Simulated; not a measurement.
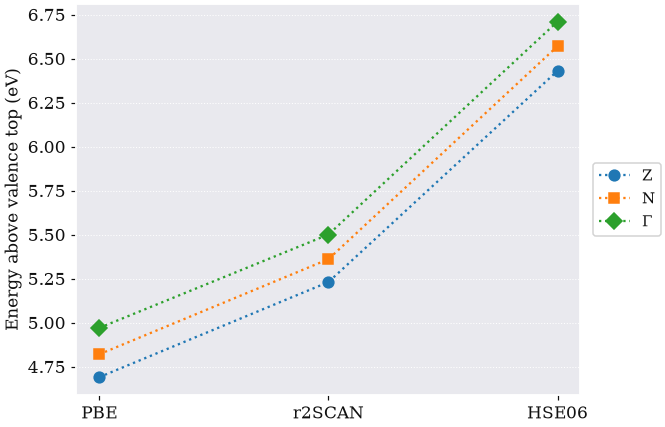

Lowest conduction level at each named k point, counted from the valence-band top at Γ, by several methods on one cell of HfSiO₄, space group P-1 (No. 2), 12 atoms in the cell, relaxed with r2SCAN; a = 5.25 Å, b = 4.65 Å, c = 5.38 Å, α = 79.15°, β = 103.12°, γ = 85.41°. All runs are without spin-orbit coupling and carry no moments. In reduced coordinates of the cell that was run, Z is (0.5, 0, −0.5) and N is (0.5, −0.5, −0.5). The cell is at 7 GPa in PBE. In some of the methods the smallest gap lies off these points.

```
method  program  Z (eV)  N (eV)  Γ (eV)
   PBE  unnamed    4.69    4.82    4.97
r2SCAN  unnamed    5.23    5.36    5.50
 HSE06  unnamed    6.43    6.57    6.71
```

One method is left out: PBE0. Predict its row. It was run as: PBE0, built-in PAW set, 4×4×4 k mesh, 420 eV cutoff, fixed occupations.

PBE0 keeps the long-range exact exchange that HSE06 screens off, so it lies above HSE06, here by 0.77 eV at Z. PBE0 gives 7.20 eV at Z, 7.34 eV at N and 7.46 eV at Γ, which is +2.51 eV from PBE at Z.

Does PBE0 shift these levels rigidly from PBE?

The shifts are +2.51 eV at Z, +2.52 eV at N and +2.49 eV at Γ, and at points that aren't plotted +2.55 eV (M), +2.55 eV (X), +2.55 eV (R), +2.55 eV (Y) and +2.53 eV (L): over the named points that both runs hold, a spread of 0.06 eV on a mean of 2.53 eV, so one shift describes them well.

How do the methods rank at Z?

From low to high: PBE 4.69, r2SCAN 5.23, HSE06 6.43, PBE0 7.20 eV.

Settings. PBE: built-in PAW set, 6×6×6 k mesh, 420 eV cutoff, Fermi-Dirac smearing of 0.02 eV. r2SCAN: built-in PAW set, 6×6×6 k mesh, 500 eV cutoff, fixed occupations. HSE06: built-in PAW set, 4×4×4 k mesh, 420 eV cutoff, fixed occupations.

Spin-orbit coupling is left out, which matters for Hf. The cell was built by a generator and needn't be a form met in nature. r2SCAN, HSE06 and PBE0: the PAW data sets were made with another functional. LDA, GGA and most meta-GGA functionals understate gaps. Over all k points computed the smallest gap is 5.18 eV in r2SCAN, 6.38 eV in HSE06 and 7.15 eV in PBE0, from the valence top at Γ to the conduction bottom at a point off the named ones. In reduced coordinates of the cell that was run, M is (0, 0, −0.5), X is (0, −0.5, 0), R is (0, −0.5, −0.5), Y is (−0.5, 0, 0) and L is (−0.5, −0.5, 0).

Wall time of the runs with 12 atoms in the input: PBE band structure, 21 s; r2SCAN single point, 25 s; PBE0 single point, 89 s; HSE06 single point, 1.8 min. They ran on one NVIDIA H100 GPU, with 2 threads of AMD EPYC 7R13 (Zen 3). This isn't a like-for-like benchmark. The hosts were shared with other jobs. The program was a development build.
